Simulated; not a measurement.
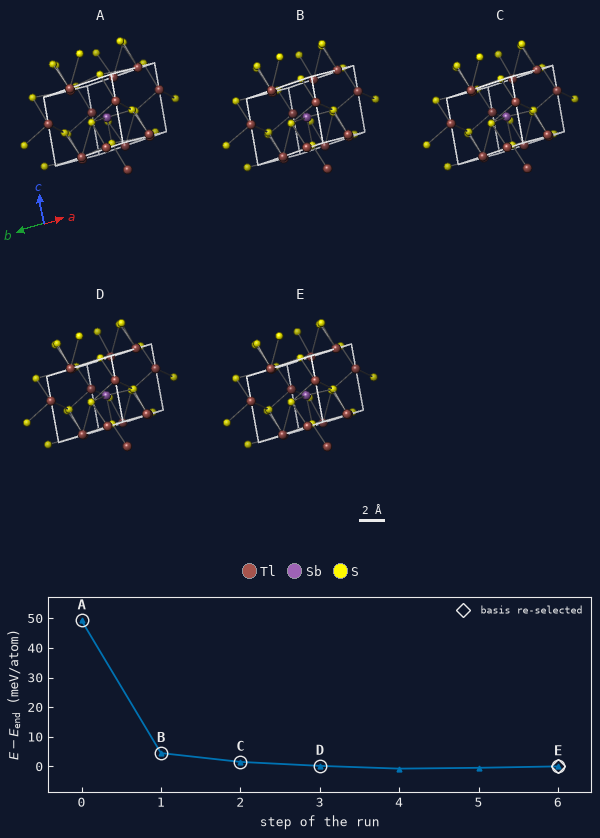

Frames of a relaxation of solid Tl3SbS3 (a generated structure, set up in R3m), marked on the history of the run. A ball-and-stick model of the cell of the calculation, seen from a free direction.

The start is a swapped structure.

Level of theory: DFT, PAW plane waves, PBE.

Input file:
```yaml
crystal:
  lattice:
    - [6.114845, 0.0, 0.0]
    - [-1.672137, 5.881771, 0.0]
    - [-1.672137, -2.213772, 5.449265]
  atoms:
    - { symbol: Tl, position: [0.9957, 0.9957, 0.6088] }
    - { symbol: Tl, position: [0.6088, 0.9957, 0.9957] }
    - { symbol: Tl, position: [0.9957, 0.6088, 0.9957] }
    - { symbol: Sb, position: [0.4458, 0.4458, 0.4458] }
    - { symbol: S, position: [0.431, 0.431, 0.067] }
    - { symbol: S, position: [0.067, 0.431, 0.431] }
    - { symbol: S, position: [0.431, 0.067, 0.431] }
  symmetry: { tolerance: 0.0003 }
kpoints:
  mp_grid: { grid: [5, 5, 5], shift: [0, 0, 0] }
magnetization:
  spin_polarized: false
scf:
  occupations: { method: fermi_dirac, width: 0.0116 }
  lower_state_search: "off"
hamiltonian:
  pseudopotentials: { kind: paw }
  xc: pbe
basis:
  ecutwfc: 420
  fft_grid_basis: typed
relax:
  max_steps: 80
  cell: { p_target: 5.0 }
  f_tol: 0.03
output:
  forces: true
  stress: true
  eigenvalues: true
  bader: true
  populations: true
  elf: true
  write_potential: true
  volumetric_format: npy
  dos:
    e_range: [-12, 8]
    de: 0.05
    projected: { site_lists: { S: [S], Sb: [Sb], Tl: [Tl] } }
  write_density: true
checkpoint:
  read: saved_state
```

Command:
```bash
dft run input.yaml --threads 2 --pin off --max-ram 2560MiB --backend cpu --events-out ev --progress --plain --runs-dir out
```

**Describe the path.**

Over 5 accepted moves (6 points after the start) the energy falls by 49.3 meV per atom. With the target pressure of 5 GPa, the enthalpy E + pV changes by −140 meV per atom. The largest force component goes from 2.7 to 0.0095 eV/Å. Pressure: 5.69 GPa at the start and 4.97 GPa at the end. At 1 point the geometry stayed and the basis and grid were re-selected for the new cell (energy shift of 0.5 meV per atom at most each time). The largest moves relative to the cell, 0.23 Å, are those of S5, S6 and S7. S5 goes along −c. By element the largest moves are S 0.23 Å, Sb 0.12 Å, Tl 0.09 Å. The volume changes by −10.4 %, with a = b = c 6.115 → 5.832 Å (−4.6 %), α 105.9° → 104.4°, β 105.9° → 104.4°, γ 105.9° → 104.4°. Some distances before and after: Sb4–S5 2.269 → 2.455 Å, Tl1–S5 3.160 → 2.994 Å, Tl1–S6 3.109 → 2.977 Å. Bond angles that change, for instance: S6–Tl1–S7 69.7° → 77.0°, S5–Sb4–S6 103.0° → 97.9°, Tl1–S6–Sb4 90.8° → 87.7°. The space group stays R3m (No. 160). The run took about 3 core-minutes on a shared host. From step 0 to 1: S atoms move most (0.18 Å), volume −10.1 %, energy −44.8 meV per atom. From step 1 to 2: Tl atoms move most (0.04 Å), volume −0.3 %, energy −3.0 meV per atom. From step 2 to 3: Tl atoms move most (0.07 Å), energy −1.3 meV per atom. From step 3 to 6: Tl atoms move most (0.02 Å), energy −0.2 meV per atom.

| step | E − E(0), meV/atom | largest force component, eV/Å | pressure, GPa | volume, Å³/atom | note |
| --- | --- | --- | --- | --- | --- |
| 0 | 0.00 | 2.7227 | 5.69 | 27.998 |  |
| 1 | -44.76 | 0.3178 | 5.42 | 25.176 |  |
| 2 | -47.75 | 0.0901 | 5.10 | 25.112 |  |
| 3 | -49.08 | 0.0988 | 4.90 | 25.089 |  |
| 4 | -50.01 | 0.0294 | 4.95 | 25.106 |  |
| 5 | -49.74 | 0.0096 | 4.98 | 25.096 |  |
| 6 | -49.26 | 0.0095 | 4.97 | 25.096 | same geometry, new basis |
